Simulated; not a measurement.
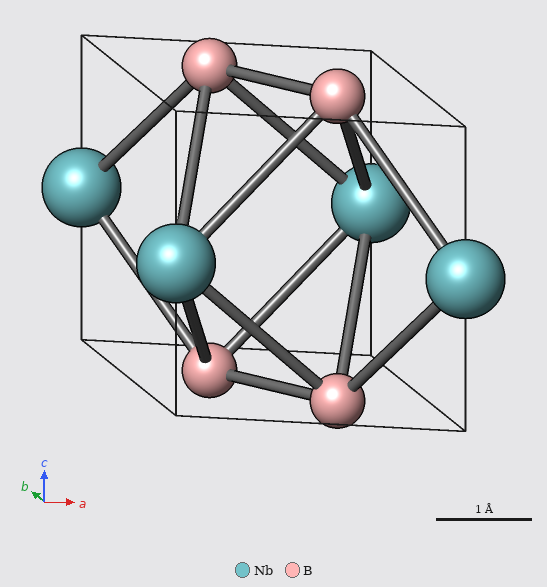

Normal modes of a crystal of NbB2 (a generated structure), space group P6/mmm (No. 191), at the zone centre. A ball-and-stick model of the cell of the calculation, seen slightly off an axis.

Computed with DFT PBE, scalar-relativistic, plane waves, PAW. Set-up: plane-wave cutoff 420 eV; k-point mesh 18 × 18 × 14; occupations fermi dirac; smearing width 0.15 eV; no spin polarisation.

The frequencies depend somewhat on the k-mesh and the smearing.

Give the spectrum at this point.

Answer. The calculation's cell holds 3 atoms, so there are 6 optical modes, in 4 levels. The optical modes span E₁u + A₂u + B₁g + E₂g. No level is unstable.

```
level  symmetry  frequency (cm⁻¹)         activity
    1       E₁u               412  infrared-active
    2       A₂u               470  infrared-active
    3       B₁g               543           silent
    4       E₂g               786     Raman-active
```

In this calculation the crystal has no gap, so free carriers would screen its infrared response.

The modes drawn as arrows (one member of each degenerate set):

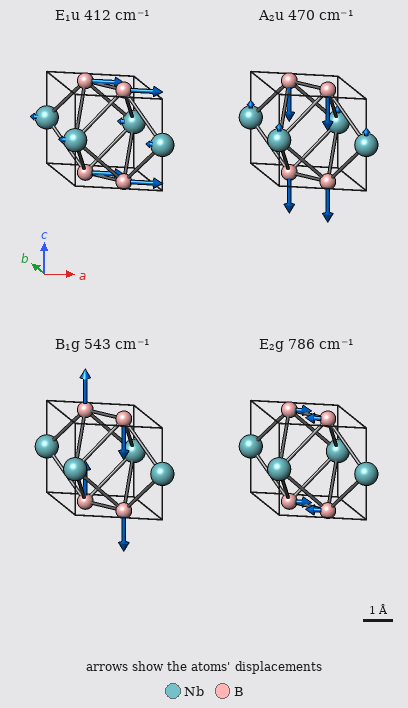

The PBE phonon run behind this took 2 min of wall time on one thread of Arm Neoverse V1, with a peak memory of 1.1 GiB. Command: `dft run input.yaml --threads 1 --pin off --max-ram 2048MiB --backend cpu --events-out ev --progress --plain --runs-dir out`. The host was shared, and the program was a development build.
